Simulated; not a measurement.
```xyz
8
Lattice="3.6834 0.0000 0.0000 -1.8417 3.1899 0.0000 0.0000 0.0000 12.3199" Properties=species:S:1:pos:R:3 pbc="T T T"
Ti    0.0000    2.1266    1.5400
Ti    1.8417    1.0633    7.6999
Ti    0.0000    2.1266    4.6199
Ti    1.8417    1.0633   10.7799
As    0.0000    0.0000    0.0000
As    0.0000    0.0000    6.1599
As    1.8417    1.0633    3.0800
As    0.0000    2.1266    9.2399
```

Space group P6₃/mmc; built by placing these elements on a known structure type; not relaxed (largest force 0.8 eV/Å); computed pressure about −3 GPa in this cell; computed without spin polarisation.

Method: DFT, PAW plane waves, PBE.

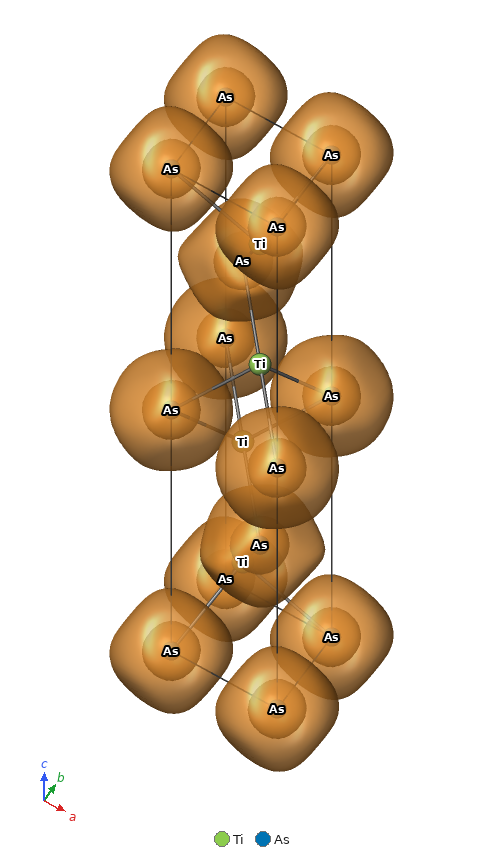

TiAs. Isosurface of the ELF at 0.55 (orange), seen at an oblique angle. Core shells are left out. Sticks mark near contacts.

In a PAW calculation such maps are meaningful between the atoms, not at the nuclei.

**Identify the bonds, lone pairs and shells in this picture.**

The surface consists of four regions wrapped around As (the valence shell of each), counted in one cell of 8 atoms. Any copies at cell faces, edges or corners count once.

Values along some short contacts:
Ti–As (2.63 Å): the ELF is about 0.45 at the midpoint.

Timing: the run behind this (8 atoms in its input) needed 1.8 min on one thread (processor not recorded). The program was a development build.
